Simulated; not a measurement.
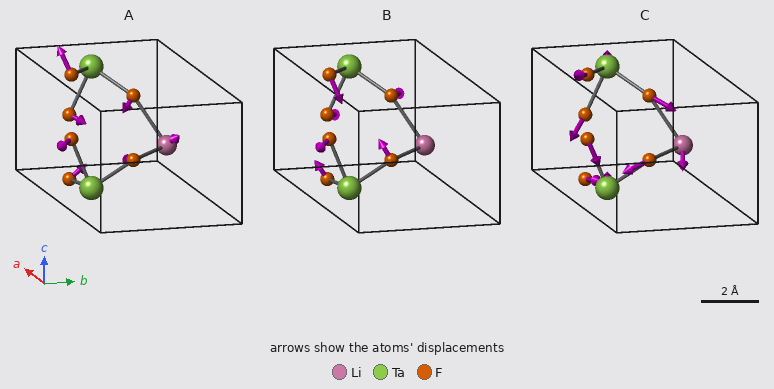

Modes of solid LiTaF$_{6}$ (a generated structure), space group P-6 (No. 174), at the zone centre (one member of each degenerate set). The purple arrows give the relative displacements of the atoms. A ball-and-stick model of the cell of the calculation, seen from a free direction.

Computed with an electronic-structure code, DFT PBE, scalar-relativistic, plane waves, PAW.

Frequencies are those without the non-analytic (LO–TO) term.

Question: Which are infrared-active and which Raman-active?

Answer: A is E′, infrared- and Raman-active by symmetry (316 cm⁻¹). B is E″, Raman-active by symmetry (33i cm⁻¹). C is A″, infrared-active by symmetry (575 cm⁻¹).

The PBE phonon run behind this took 23 min of wall time on one thread of Arm Neoverse V1, with a peak memory of 1.8 GiB. The host was shared, so the time is rough. The program was a development build.
